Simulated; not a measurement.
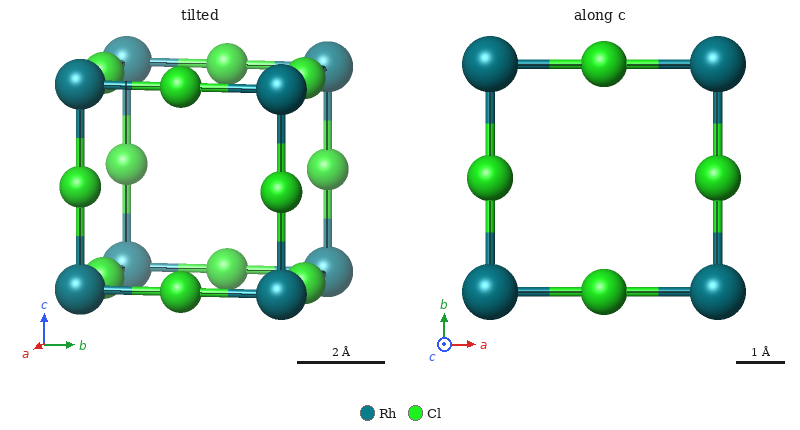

View slightly off an axis and along the c axis, drawn as a ball-and-stick model. The parallelepiped is the conventional unit cell. Cell: a = 4.78 Å, b = 4.78 Å, c = 4.78 Å, α = 90.00°, β = 90.00°, γ = 90.00°.

Origin of the cell: a structure type filled with these elements by a generator (whether the compound takes this form wasn't checked). Earlier steps of the study, as a rule a relaxation of our own, may have changed the cell and positions, so they can lie some per cent off the listed ones. A calculation with the program used it as input.

Q: Give a description of the structure.

A: The solid is RhCl3. The structure has Pm-3m (No. 221) symmetry and a primitive cubic lattice. It belongs to the family called ReO₃ type. Counting shared atoms by their share gives 1 Rh, 3 Cl, or 4 atoms. Rh is linked to six Cl in an octahedral arrangement at about 2.4 Å. Cl sits among two Rh in a linear arrangement at about 2.4 Å. The bonds build a three-dimensional framework.

The calculation used DFT PBE, scalar-relativistic, plane waves, PAW, with an energy cutoff of 420 eV, 8×8×8 k-mesh, Gaussian smearing of 0.05 eV, no spin polarisation.

Q: Predict the gap.

A: No gap: in this calculation bands cross the Fermi level.

Q: What does a Bader analysis give?

A: Rh +0.96 e; Cl -0.32 e.

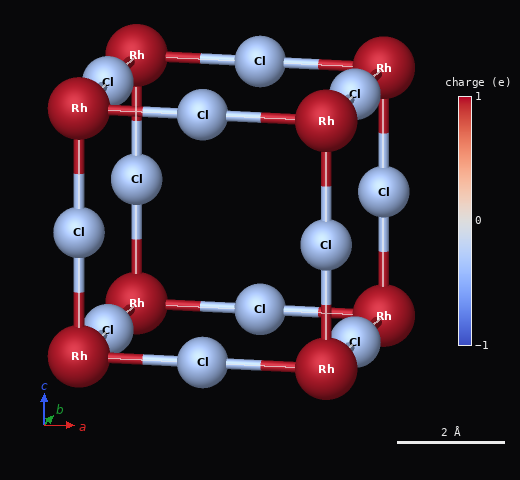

The atoms coloured by those charges. The run's cell of 4 atoms is drawn.

Q: Is this the optimised geometry for these settings?

A: Yes. All forces vanish to within 0.01 eV/Å. The pressure is 0.0 GPa, close to zero.

The PBE single point behind this (4 atoms in its input) took 19 s on 2 threads of Arm Neoverse V2, with a peak memory of 0.44 GiB. Launch command: `dft run input.yaml --threads 2 --pin off --max-ram 2662MiB --backend cpu --events-out ev --progress --plain --runs-dir out`. The host was shared, so the time is rough. The program was a development build.
